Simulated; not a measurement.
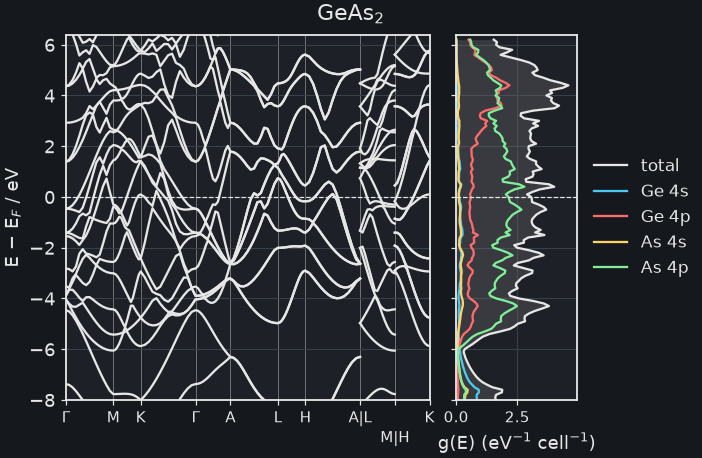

Band structure and density of states of GeAs2, space group P6_3/mmc, 6 atoms in the cell. Computed with an electronic-structure code: DFT PBE, scalar-relativistic, plane waves, PAW, no spin polarisation, 12×12×8 k mesh, 420 eV cutoff. Energies are counted from the Fermi level. The partial curves are projected on Löwdin-orthogonalised atomic shells.

A metal: 5 bands cross the Fermi level along this path. Bands cross the Fermi level on every line of the path. At Γ the nearest levels lie 0.46 eV below and 1.39 eV above the Fermi level. The density of states at the Fermi level is about 3.1 per eV and cell (mean within 0.25 eV), or 0.51 per atom.

The structure is an invented one, so it need not be a known or stable phase.

The PBE single point behind this (6 atoms in its input) took 2 min on one thread of Arm Neoverse V2, with a peak memory of 0.9 GiB. The host was shared, so the time is rough. The program was a development build.
